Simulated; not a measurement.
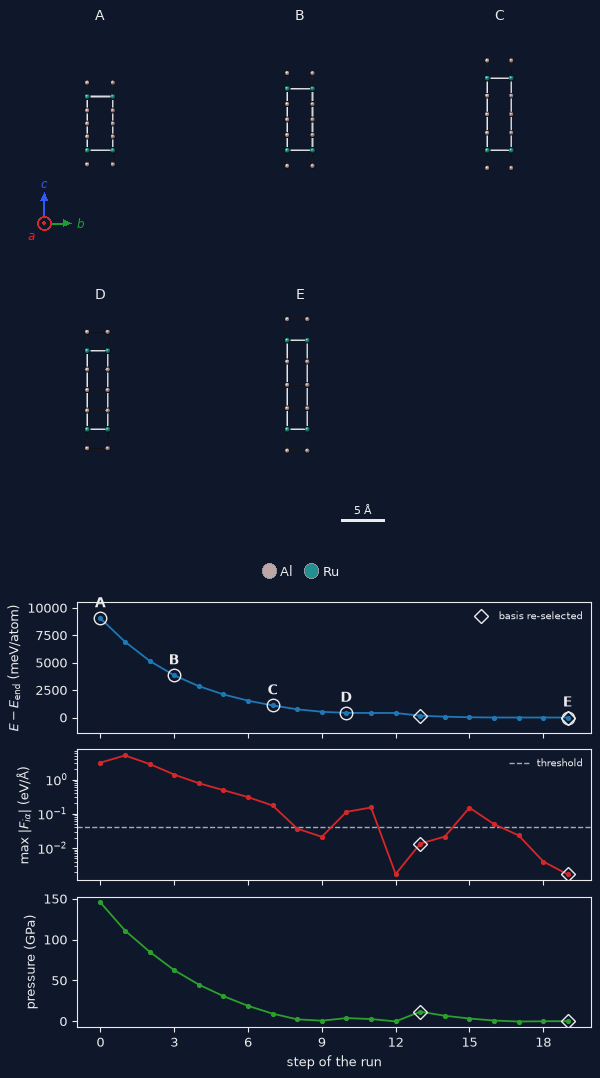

Frames of a relaxation of solid Al3Ru (a generated structure, set up in P6/mmm) (coarse preliminary run), marked on the history of the run. The picture is a ball-and-stick view of the cell of the calculation, seen along the a axis.

All numbers below come from an electronic-structure code, DFT PBE, scalar-relativistic, plane waves, PAW.

Input
```yaml
crystal:
  lattice:
    - [3.48206201, 0.0, 0.0]
    - [-1.741031, 3.01555416, 0.0]
    - [0.0, 0.0, 6.34096135]
  atoms:
    - { symbol: Al, position: [0.0, 0.0, 0.25799534] }
    - { symbol: Al, position: [0.0, 0.0, 0.74200466] }
    - { symbol: Al, position: [0.0, 0.0, 0.5] }
    - { symbol: Ru, position: [0.0, 0.0, 0.0] }
basis:
  ecutwfc: 420
kpoints:
  mp_grid: { grid: [6, 6, 4] }
hamiltonian:
  xc: pbe
scf:
  occupations: { method: gaussian, width: 0.1 }
  lower_state_search: "off"
output:
  forces: true
  stress: true
  eigenvalues: true
relax:
  adjacent_minimum: "off"
  f_tol: 0.04
  max_steps: 70
  cell: { stress_tol: 0.4 }
```

Launched with:
```bash
dft run input.yaml --threads 1 --pin off --max-ram 2560MiB --backend cpu --events-out ev --progress --plain --runs-dir out
```

> What happens along the run?

After 17 accepted moves (19 points after the start) the energy has fallen by 9048 meV per atom. The largest force component goes from 3.1 to 0.0017 eV/Å. The pressure goes from 145.48 to 0.17 GPa. At 2 points the geometry stayed and the basis and grid were re-selected for the new cell (energy shift of 251 meV per atom at most each time). The largest moves relative to the cell, 0.21 Å, are those of Al1 and Al2. Al2 goes along +c. Ru stays in place. Cell: a = b 3.482 → 2.738 Å (−21.4 %), c 6.341 → 10.481 Å (+65.3 %). Volume +2.2 %. Among the contacts that change: Al1–Al3 1.535 → 2.742 Å, Al1–Ru4 1.636 → 2.498 Å, Ru4–Ru4 3.482 → 2.738 Å, Al1–Al1 3.482 → 2.738 Å. The space group stays P6/mmm (No. 191). Energy changes below include the shifts from bases selected anew. From step 0 to 3: Al atoms move most (0.05 Å), volume +12.4 %, energy −5204 meV per atom. From step 3 to 7: Al atoms move most (0.06 Å), volume +5.5 %, energy −2740 meV per atom. From step 7 to 10: Al atoms move most (0.03 Å), volume −20.4 %, energy −680 meV per atom. From step 10 to 19: volume +8.4 %, energy −424 meV per atom.

Run time: the PBE cell relaxation behind this (4 atoms in its input) took 32 s of wall time on one thread of Arm Neoverse V2, with a peak memory of 0.32 GiB. The host was shared with other jobs. The program was a development build.
